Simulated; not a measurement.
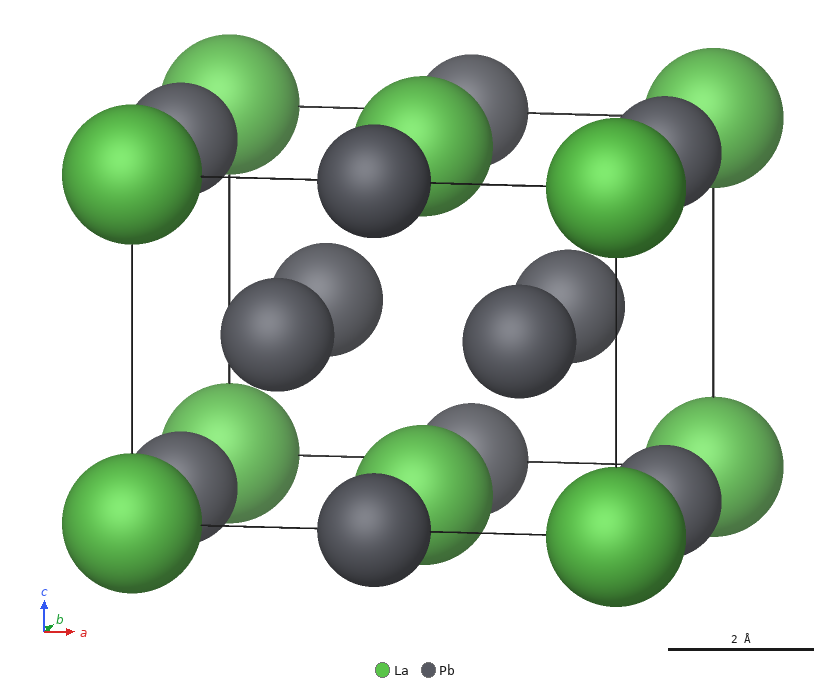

This spheres-only model is shown slightly off an axis. The conventional unit cell is drawn as a box.

The cell is given by a = 6.833 Å, b = 6.971 Å, c = 4.880 Å, α = 90.00°, β = 90.00°, γ = 90.00°.

Question: Formula?

Answer: LaPb3. The cell holds 2 La, 6 Pb, counting shared atoms by their share.

Question: What lattice type does the structure have?

Answer: Base-centred orthorhombic.

Question: Which space group does it belong to?

Answer: Cmmm (No. 65), with La on 2a, Pb on 4f and Pb on 2b.

The structure comes from a structure type known for this compound. The cell was then strained or its atoms displaced on purpose. It was run through an electronic-structure code as a DFT input.

Time and hardware: the PBEsol single point behind this (4 atoms in its input) took 7 s on 4 threads (processor not recorded). The program was a development build.
